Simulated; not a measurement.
Consider BN (slab).

```yaml
crystal:
  lattice:
    - [2.50818, 0.00000, 0.00000]
    - [-1.25409, 2.17215, 0.00000]
    - [0.00000, 0.00000, 17.50000]
  atoms:
    - { symbol: B, position: [0.33333, 0.66667, 0.25714] }
    - { symbol: N, position: [0.66667, 0.33333, 0.25714] }
    - { symbol: B, position: [0.50000, 0.50000, 0.49600] }
    - { symbol: N, position: [0.16667, 0.83333, 0.49600] }
```

A point of a scan over the structure, not its minimum; PAW files of the earlier set (soft_1).

Computed with an electronic-structure code, DFT PBE+D3(BJ), scalar-relativistic, plane waves, PAW.

What can the converged valence pseudo-density and electron localisation function tell about the bonding?

Answer. B–N (1.45 Å): ρ is about 1.8 e/Å³ halfway; the ELF peaks at about 0.95 between the atoms, as expected for a polar covalent bond.

Does the calculation give a band gap?

Answer. It is gapped, with a Kohn–Sham gap of 4.6 eV on the k-point mesh, an upper bound to the gap of this method.

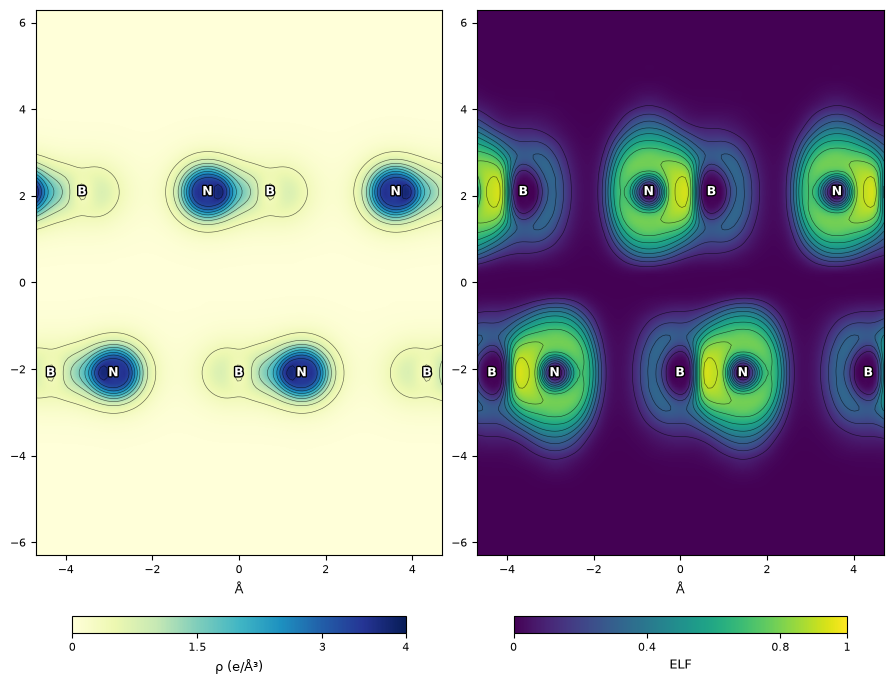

Computed valence pseudo-density and electron localisation function on the (110) plane of the calculation cell, a cut from vacuum to vacuum, in this order. 

Cost: the PBE+D3(BJ) single point behind this (4 atoms in its input) took 8.7 s of wall time on one thread of Arm Neoverse V1, with a peak memory of 0.35 GiB. Command: `dft run input.yaml --threads 1 --pin off --max-ram 3072MiB --backend cpu --events-out ev --progress --plain --runs-dir out`. The host was shared, and the program was a development build.
